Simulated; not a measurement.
**B₃N: a changed input and its effect**

System: B₃N (8 atoms in the cell).
Method of run A: DFT PBE, scalar-relativistic, plane waves, PAW, no spin polarisation.

The structure was made by swapping elements on the sites of another compound; it need not be a known phase. Text and figures count atoms from 1; the logs count them from 0 in places.

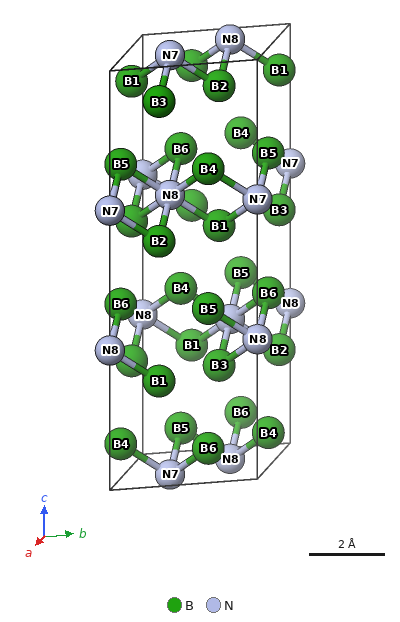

The structure (ball-and-stick view of the cell 3 times as large as that of the calculation, set on its symmetry axes, seen slightly off an axis; atoms are numbered from 1 in the order of the input). Near neighbours in the crystal (not all of them lie inside the picture): B has 2 N at 1.67 Å; N has 6 B at 1.67 Å.

## Input, run A
```yaml
crystal:
  lattice:
    - [2.06704119, 1.1934067875, 3.8379311225]
    - [-2.06704119, 1.1934067875, 3.8379311225]
    - [0.0, -2.386813575, 3.8379311225]
  atoms:
    - { symbol: B, position: [0.082, 0.4153, 0.7487] }
    - { symbol: B, position: [0.7487, 0.082, 0.4153] }
    - { symbol: B, position: [0.4153, 0.7487, 0.082] }
    - { symbol: B, position: [0.918, 0.5847, 0.2513] }
    - { symbol: B, position: [0.2513, 0.918, 0.5847] }
    - { symbol: B, position: [0.5847, 0.2513, 0.918] }
    - { symbol: "N", position: [0.3333, 0.3333, 0.3333] }
    - { symbol: "N", position: [0.6667, 0.6667, 0.6667] }
basis:
  ecutwfc: 420
kpoints:
  mp_grid: { grid: [6, 6, 6] }
hamiltonian:
  xc: pbe
scf:
  occupations: { method: gaussian, width: 0.1 }
  lower_state_search: "off"
output:
  forces: true
  stress: true
  eigenvalues: true
```

Launched with:
```bash
dft run input.yaml --threads 1 --pin off --max-ram 2560MiB --backend cpu --events-out ev --progress --plain --runs-dir out
```

Hardware: 1 thread of Intel Xeon @ 2.50GHz (Skylake/Cascade Lake), 256 GiB of memory available, shared host.

## Output, shortened to warnings, some set-up lines, iterations and results (run A)
```
Basis set: ecut = 420 eV, 1123 PW (Γ), exchange–correlation on 64×64×64 points (8 copies of the dense FFT grid, shifted against one another)
Symmetry: 6 space group operations
k-points: 40 of 216
Initial density: superposition of atomic densities (neutral atoms: chi_scale 0, normalization atom), corrected by the library's trained network
[...]
SCF iter   1: F=—  HF=-1689.566591 eV  |F-HF|=—  |Δ(HF+E_count)|=         —  Δρ=9.29e-3  dr2=4.54e-2  ethr=1.77e-3  ⟨swp⟩=4.8  Hψ=4058  notcnv=0  defer=2
SCF iter   2: F=—  HF=-1689.561539 eV  |F-HF|=—  |Δ(HF+E_count)|=   5.05e-3  Δρ=5.41e-3  dr2=1.52e-2  ethr=1.62e-4  ⟨swp⟩=1.0  Hψ=1200  notcnv=0  defer=6
SCF iter   3: F=—  HF=-1689.558742 eV  |F-HF|=—  |Δ(HF+E_count)|=   2.80e-3  Δρ=9.63e-4  dr2=4.75e-4  ethr=5.43e-5  ⟨swp⟩=2.5  Hψ=1196  notcnv=0  defer=6
SCF iter   4: F=—  HF=-1689.558670 eV  |F-HF|=—  |Δ(HF+E_count)|=   7.19e-5  Δρ=3.44e-4  dr2=4.69e-5  ethr=1.70e-6  ⟨swp⟩=2.3  Hψ=1334  notcnv=0  defer=6
SCF iter   5: F=—  HF=-1689.558676 eV  |F-HF|=—  |Δ(HF+E_count)|=   6.11e-6  Δρ=3.85e-5  dr2=6.84e-7  ethr=1.67e-7  ⟨swp⟩=2.0  Hψ=1233  notcnv=0  defer=6
SCF iter   6: F=-1689.558677 eV  HF=-1689.558677 eV  |F-HF|=1.91e-9  |Δ(HF+E_count)|=   6.69e-8  Δρ=7.35e-6  dr2=3.07e-8  ethr=3.57e-10  ⟨swp⟩=8.3  Hψ=3916  notcnv=0
SCF 1 converged in 6 iterations: F = -1689.558677 eV  dr2 = 3.07e-8
SCF converged after 6 iterations
Free energy (F): -1689.558677 eV
Harris-Foulkes:  -1689.558677 eV  (|F-HF|=1.91e-9)
Internal energy: -1689.546335 eV  (E = F + TS)
E sigma→0 (E₀):  -1689.552506 eV
Entropy (-TS):   -0.012341 eV (-1.543 meV/atom)
Fermi energy:    12.022456 eV
--- Per-component energies (eV) ---
  E_band       = 69.111757
  E_kinetic    = 531.818257
  E_local      = -565.966097  (includes V_loc(G=0)·N_el)
  E_nonlocal   = 163.032050
  E_hartree    = 182.992509
  E_xc         = -305.791706
  E_vxc        = -372.953540  (∫ρ·V_xc dr)
  E_paw        = -724.414644  (= ΣΔE_a)
  E_vpaw       = -52.802404  (= ΣTr[D̂ρ^β])
  E_aug_tail   = 0.000183  (compensation charges beyond the density's cutoff)
  E_ewald      = -971.216888
  E_smearing   = -0.012341  (= −TS)
  E_closure    = 0.000000  (closes the sum)
  Σ components = -1689.558677   (vs F -1689.558677, Δ=0.00e0)
--- Forces (eV/Å), atoms counted from 1 ---
  atom   1  B      1.42020137    -1.60745170     3.66601280
  atom   2  B      0.68199333     2.03365632     3.66601280
  atom   3  B     -2.10219470    -0.42620461     3.66601280
  atom   4  B     -1.42020137     1.60745170    -3.66601280
  atom   5  B     -0.68199333    -2.03365632    -3.66601280
  atom   6  B      2.10219470     0.42620461    -3.66601280
  atom   7  N      0.00000000     0.00000000    -0.37516949
  atom   8  N     -0.00000000    -0.00000000     0.37516949
  max |Σ_I F_I| component: 8.88e-16 eV/Å
--- Stress (GPa, compression-positive) ---
       -1.906565       0.000000       0.000000
       -0.000000      -1.906565      -0.000000
        0.000000      -0.000000     -24.843979
  P = ⅓ Tr σ = -9.5524 GPa (-95.524 kbar)
```

For run B the input was changed thus:
```diff
-    - { symbol: "N", position: [0.3333, 0.3333, 0.3333] }
-    - { symbol: "N", position: [0.6667, 0.6667, 0.6667] }
+    - { symbol: "N", position: [0.3333, 0.3333, 0.3333], spin: 1.0 }
+    - { symbol: "N", position: [0.6667, 0.6667, 0.6667], spin: 1.0 }
+  populations: true
+magnetization:
+  spin_polarized: true
```

Predict how the results change.

The energy is the same within 0.01 meV per atom. With spin allowed, the absolute moment of the cell comes to 0.00 μB. The SCF takes 15 iterations against 6. On the same kind of shared host run B took about 4 times as long. The two runs start from different initial densities, which also moves the count.

## Output, shortened to warnings, some set-up lines, iterations and results (run B)
```
WARN: the starting moments were not kept: the SCF closed with an absolute magnetisation of 4.2e-6 μB, where they sum to 2 μB in size (2 sites). That is at most 0.1 of that sum. Measured as dr2_m measures the in/out step, that magnetisation stands 1.5e-12 eV from none, at or under the dr2_threshold of 1.0e-7 eV: it is no larger than a step whose dr2_m would equal this threshold. The system may …
Basis set: ecut = 420 eV, 1123 PW (Γ), exchange–correlation on 64×64×64 points (8 copies of the dense FFT grid, shifted against one another)
Symmetry: 6 space group operations
k-points: 40 of 216
Initial density: superposition of atomic densities (chi_scale 0.1, normalization cell, long waves kept (reshape's long-wave potential 0.06 eV rms))
[...]
SCF iter   1: F=—  HF=-1689.573374 eV  |F-HF|=—  |Δ(HF+E_count)|=         —  Δρ=6.03e-2 (↑3.57e-2 ↓6.03e-2)  dr2=1.90e0  dr2_m=7.74e-1  M=0.216 μB ∫|m|=0.369 μB  β_m=0.30  …
SCF iter   2: F=—  HF=-1689.511204 eV  |F-HF|=—  |Δ(HF+E_count)|=   6.22e-2  Δρ=4.08e-2 (↑2.93e-2 ↓4.08e-2)  dr2=8.96e-1  dr2_m=4.37e-1  M=0.164 μB ∫|m|=0.290 μB  β_m=0.30  …
SCF iter   3: F=—  HF=-1689.441454 eV  |F-HF|=—  |Δ(HF+E_count)|=   6.98e-2  Δρ=2.65e-2 (↑2.65e-2 ↓1.99e-2)  dr2=1.87e-1  dr2_m=2.49e-1  M=0.137 μB ∫|m|=0.231 μB  β_m=0.30  …
SCF iter   4: F=—  HF=-1689.472128 eV  |F-HF|=—  |Δ(HF+E_count)|=   3.07e-2  Δρ=1.65e-2 (↑1.65e-2 ↓1.65e-2)  dr2=3.33e-3  dr2_m=1.40e-1  M=0.124 μB ∫|m|=0.187 μB  β_m=0.30  …
SCF iter   5: F=—  HF=-1689.508861 eV  |F-HF|=—  |Δ(HF+E_count)|=   3.67e-2  Δρ=1.27e-2 (↑1.24e-2 ↓1.27e-2)  dr2=1.89e-3  dr2_m=8.12e-2  M=0.095 μB ∫|m|=0.150 μB  β_m=0.30  …
[... 6 lines ...]
SCF iter  12: F=-1689.558677 eV  HF=-1689.558676 eV  |F-HF|=3.77e-8  |Δ(HF+E_count)|=   1.57e-7  Δρ=7.74e-6 (↑7.74e-6 ↓7.63e-6)  dr2=1.40e-8  dr2_m=2.67e-8  M=0.000 μB …
SCF iter  13: F=-1689.558677 eV  HF=-1689.558677 eV  |F-HF|=3.20e-9  |Δ(HF+E_count)|=   7.64e-8  Δρ=2.01e-6 (↑2.01e-6 ↓1.95e-6)  dr2=3.78e-10  dr2_m=1.94e-9  M=0.000 μB …
SCF iter  14: F=-1689.558677 eV  HF=-1689.558677 eV  |F-HF|=8.62e-11  |Δ(HF+E_count)|=   6.04e-9  Δρ=3.25e-7 (↑3.25e-7 ↓3.12e-7)  dr2=3.10e-12  dr2_m=5.19e-11  M=0.000 μB …
SCF iter  15: F=-1689.558677 eV  HF=-1689.558677 eV  |F-HF|=3.18e-12  |Δ(HF+E_count)|=  1.63e-10  Δρ=5.88e-8 (↑5.88e-8 ↓5.81e-8)  dr2=1.38e-14  dr2_m=1.78e-12  M=0.000 μB …
SCF 1 converged in 15 iterations: F = -1689.558677 eV  dr2 = 1.38e-14
SCF converged after 15 iterations
Magnetization: 0.0000 μB (14.0000 up, 14.0000 down)
Absolute magnetization: 0.0000 μB (∫|ρ↑−ρ↓|, with the PAW one-centre terms)
Spin contamination: 0.0000 ħ² per cell (⟨S²⟩ above its minimum at these occupations)
Per-site moments (μB) at R_I (Å): [(2.9386856565011616e-7, 0.6889871923433606), (2.9386856563611693e-7, 0.6889871923433606), (2.938685656281767e-7, 0.6889871923433605), (2.938685656384983e-7, 0.6889871923433601), (2.9386856563580295e-7, 0.6889871923433603), (2.9386856562459755e-7, …
Free energy (F): -1689.558677 eV
Harris-Foulkes:  -1689.558677 eV  (|F-HF|=3.18e-12)
Internal energy: -1689.546336 eV  (E = F + TS)
E sigma→0 (E₀):  -1689.552506 eV
Entropy (-TS):   -0.012341 eV (-1.543 meV/atom)
Fermi energy:    12.022471 eV
--- Per-component energies (eV) ---
  E_band       = 69.112445
  E_kinetic    = 531.817818
  E_local      = -565.964576  (includes V_loc(G=0)·N_el)
  E_nonlocal   = 163.031864
  E_hartree    = 182.991466
  E_xc         = -305.791635
  E_vxc        = -372.953450  (∫ρ·V_xc dr)
  E_paw        = -724.414568  (= ΣΔE_a)
  E_vpaw       = -52.802325  (= ΣTr[D̂ρ^β])
  E_aug_tail   = 0.000183  (compensation charges beyond the density's cutoff)
  E_ewald      = -971.216888
  E_smearing   = -0.012341  (= −TS)
  E_closure    = -0.000000  (closes the sum)
  Σ components = -1689.558677   (vs F -1689.558677, Δ=0.00e0)
--- Forces (eV/Å), atoms counted from 1 ---
  atom   1  B      1.42022054    -1.60743216     3.66604779
  atom   2  B      0.68196681     2.03366315     3.66604779
  atom   3  B     -2.10218736    -0.42623099     3.66604779
  atom   4  B     -1.42022054     1.60743216    -3.66604779
  atom   5  B     -0.68196681    -2.03366315    -3.66604779
  atom   6  B      2.10218736     0.42623099    -3.66604779
  atom   7  N      0.00000000     0.00000000    -0.37515328
  atom   8  N     -0.00000000    -0.00000000     0.37515328
  max |Σ_I F_I| component: 4.44e-16 eV/Å
--- Stress (GPa, compression-positive) ---
       -1.906396      -0.000000       0.000000
        0.000000      -1.906396      -0.000000
       -0.000000      -0.000000     -24.843820
  P = ⅓ Tr σ = -9.5522 GPa (-95.522 kbar)
--- Löwdin populations: 8 sites ---
  site symbol       q [e]    m [muB]
     0      B      2.8821     0.0000
     1      B      2.8821     0.0000
     2      B      2.8821     0.0000
     3      B      2.8821     0.0000
     4      B      2.8821     0.0000
     5      B      2.8821     0.0000
     6      N      5.2730    -0.0000
     7      N      5.2730    -0.0000
  spilling = 0.005760 (of n_electrons = 28.000000)
```

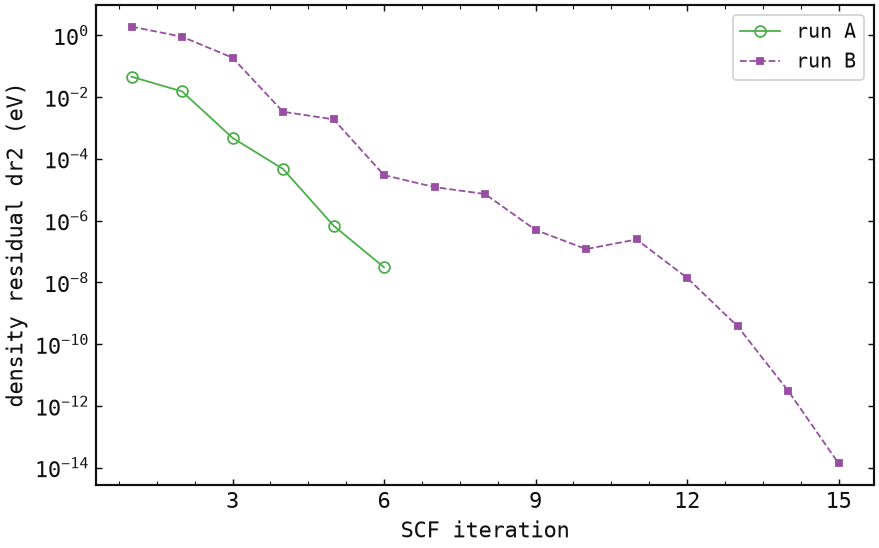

Convergence of the two runs: density residual dr2 against the SCF iteration. Run A takes 6 iterations in all, and run B takes 15.

## The two runs side by side

```csv
quantity,run A,run B
outcome,converged,converged
free energy per atom (eV),−211.1948,−211.1948
"energy per atom, smearing taken to zero (eV)",−211.1941,−211.1941
gap on the mesh (eV),0.00,0.00
pressure (GPa),−9.55,−9.55
largest force (eV/Å),4.247,4.247
SCF iterations,6,15
irreducible k-points,40,40
plane waves at Γ,1123,1123
net moment of the cell (μB),–,0.00
absolute moment of the cell (μB),–,0.00
wall time (shared host),3.8 s,15 s
```

For run B: Warnings: starting moments were lost or changed.
